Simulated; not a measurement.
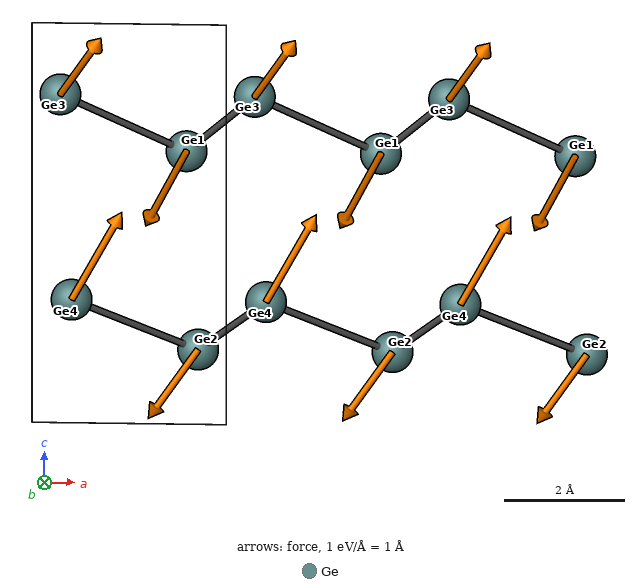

Starting geometry of crystalline Ge (a generated structure, set up in P1) (coarse preliminary run) with the computed forces as orange arrows. The picture is a ball-and-stick view of the cell of the calculation, repeated 3 × 1 × 1 with one cell outlined, seen along the b axis.

The calculation used DFT PBE, scalar-relativistic, plane waves, PAW. Settings: plane-wave cutoff 420 eV; k-point mesh 6 × 6 × 4; occupations gaussian; smearing width 0.2 eV; no spin polarisation; cell and atoms relaxed; force threshold 0.025 eV/Å; at most 60 steps.

Q: What follows when this structure is relaxed?

A: It isn't relaxed: the largest force vector, on Ge1, is 1.85 eV/Å. The final displacements follow the starting forces only in part (cosine between the two patterns 0.67). Over 7 accepted moves (9 points after the start) the energy falls by 153 meV per atom. Largest force component: 1.7 eV/Å at the start, 0.0056 eV/Å at the end. The pressure goes from 5.47 to −0.01 GPa. The line search rejected the trial step at point 5 of the run, counted from 0. The SCF was repeated once at an unchanged geometry on a basis and grid sized afresh for the cell, which shifted the energy by 0.1 meV per atom at most. The largest move relative to the cell is that of Ge2, 0.38 Å roughly along [−3 −1 −1]. Cell: a 3.246 → 3.315 Å (+2.1 %), b 3.892 → 3.862 Å (−0.8 %), c 6.673 → 6.448 Å (−3.4 %), α 89.5° → 90.0°, β 90.7° → 90.0°, γ 89.3° → 90.1°. Volume −2.1 %. Some distances before and after: Ge2–Ge3 3.342 → 2.746 Å, Ge1–Ge3 2.342 → 2.748 Å, Ge1–Ge4 3.143 → 2.749 Å, Ge2–Ge4 2.363 → 2.748 Å. New near contacts form: Ge2–Ge3 (3.34 → 2.75 Å). Among the angles between lasting bonds that change: Ge4–Ge2–Ge4 109.2° → 89.3°, Ge1–Ge3–Ge2 103.8° → 86.4°, Ge3–Ge1–Ge3 106.2° → 89.3°. The space group (tolerance 0.01 Å) goes from P1 (No. 1) to Cmcm (No. 63). Cost: 3.8 min on 1 thread of Arm Neoverse V1, on a shared host, peak memory 0.42 GiB.
